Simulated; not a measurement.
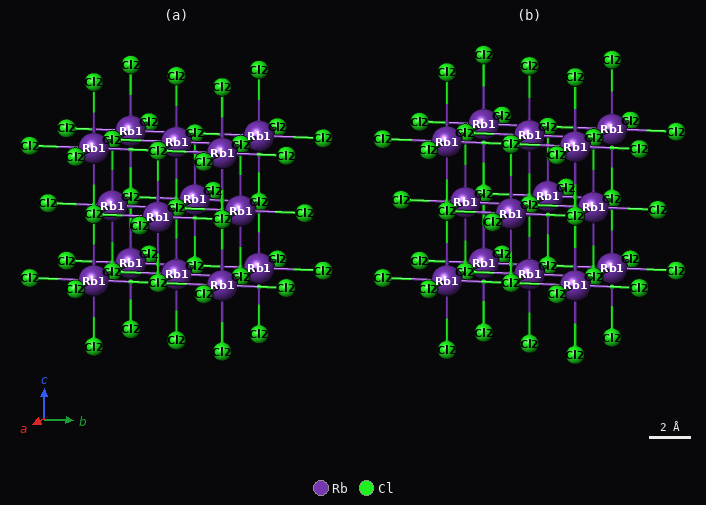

Left: a crystal of RbCl (built on the rocksalt type) at its r2SCAN-relaxed geometry. Right: the same structure after one change, at the same scale. A ball-and-stick model of the conventional cell (4 times the calculation's cell), seen slightly off an axis. Lengths and directions refer to the drawn axes.

Level of theory: DFT, r2SCAN, plane waves, PAW. Settings: plane-wave cutoff 500 eV; k-point mesh 6 × 6 × 6; occupations fixed; no spin polarisation.

### What was changed?

The cell is strained by +5.0 % along c and none across it (volume +5.0 %). The atoms were relaxed with r2SCAN under that strain, and this is a single point on that geometry.

### What does the change do?

Energy change: +8.7 meV per atom. The pressure goes from 0.0 to −0.6 GPa. The principal stresses (compression positive) are −1.4 GPa along c and −0.2 GPa across it. All forces vanish by symmetry. The band gap: 5.56 eV before, 5.38 eV after. Near-neighbour distances before and after: Cl–Rb 3.306 → 3.306 to 3.471 Å. The space group (tolerance 0.01 Å) goes from Fm-3m (No. 225) to I4/mmm (No. 139).

Cost: of two timed runs behind this (r2SCAN single point; inputs of 2 atoms), the shorter took 2.3 s of wall time and the longer 2.5 s, on 4 threads of Arm Neoverse V1. Launch command: `dft run input.yaml --threads 4 --pin off --max-ram 4608MiB --backend cpu --events-out ev --progress --plain --runs-dir out`. The hosts were shared, and the program was a development build.
